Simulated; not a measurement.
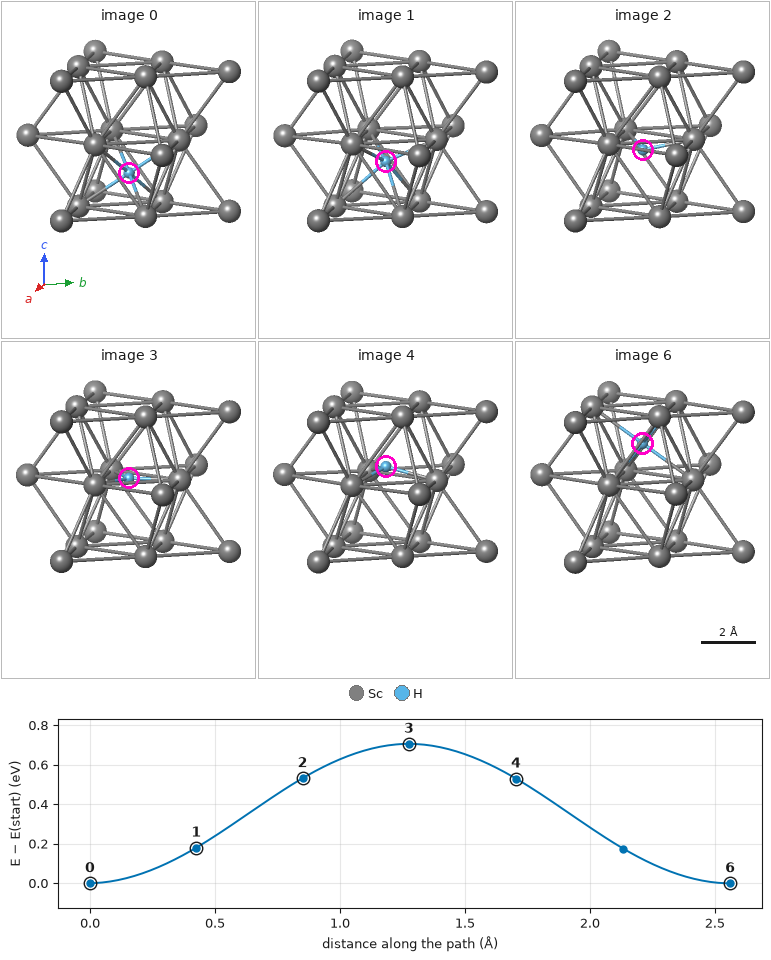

NEB run on Sc with an interstitial H (13 atoms in the cell). Images are numbered from 0 (start) to 6 (end). The picture is a ball-and-stick view of the atoms within 4.9 Å of the middle of the path, seen slightly off an axis. The moving atom is ringed, with any periodic copies. Bonds to atoms that aren't drawn are left out.

The calculation used DFT PBE, scalar-relativistic, plane waves, PAW. Run with plane-wave cutoff 420 eV; k-point mesh 3 × 2 × 3; Gaussian smearing 0.05 eV; 5 movable images; climbing image; force threshold 0.05 eV/Å; iteration limit 48; starting path by image-dependent pair potential.

Read off the barrier and say what moves.

The barrier is about 0.71 eV in both directions, with image 3 at the top; the ends have nearly the same energy. The H atom travels furthest, 2.63 Å from end to end, along +c, on a straight line. At the highest image its nearest neighbour (Sc) is 1.93 Å away, against 2.30 Å at the start, and the surrounding atoms stand up to 0.06 Å off the mean of their end positions. The band converged in 8 iterations. The largest component of the band force went from 1.2 to 0.036 eV/Å. The climbing image converged on the top of the path. A check of its curvatures found one unstable direction (−2.1 eV/Å²), as a transition state must have.

Limits of the set-up: the k-point mesh may be coarse for a cell with partly filled bands; the periodic images lie only 5.3 Å apart, so the values are limited by the cell's size.

The PBE path search behind this (13 atoms in its input) took 9.7 min of wall time on 2 threads of Intel Xeon at 2.6 GHz (Ice Lake), with a peak memory of 1.5 GiB. Command: `dft run input.yaml --threads 2 --pin off --max-ram 5120MiB --backend cpu --events-out ev --progress --plain --runs-dir out`. The host was shared, and the program was a development build.
